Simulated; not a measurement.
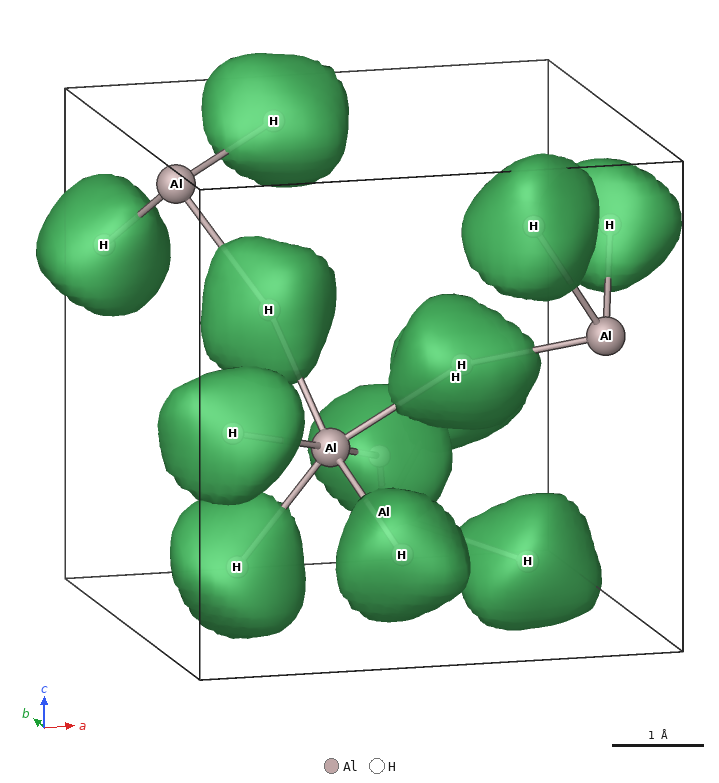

AlH$_{3}$. Isosurface of the electron localisation function at 0.9 (green), seen slightly off an axis. Only the valence region is drawn (cores and ρ < 0.01 e/Å³ removed). Sticks mark near contacts.

Space group P4₁32; a structure generated by program, which may or may not match a known phase.

These are results of DFT PBE, scalar-relativistic, plane waves, PAW, not measurements.

### Where are the electrons localised?

The surface consists of twelve regions around hydrogen nuclei, counted in one cell of 16 atoms. Regions shared between cells count once. Along the contacts the grid gives the following. Al–H (1.73 Å): the ELF climbs to about 1 towards the hydrogen.

### Does the calculation make it a metal, or give it a gap?

It is gapped, with a Kohn–Sham gap of 3.5 eV on the k-point mesh, an upper bound to the gap of this method.

Timing: the PBE single point behind this (16 atoms in its input) took 11 s of wall time on 4 threads of Intel Xeon Platinum 8488C (Sapphire Rapids), with a peak memory of 0.71 GiB. The host was shared, and the program was a development build.
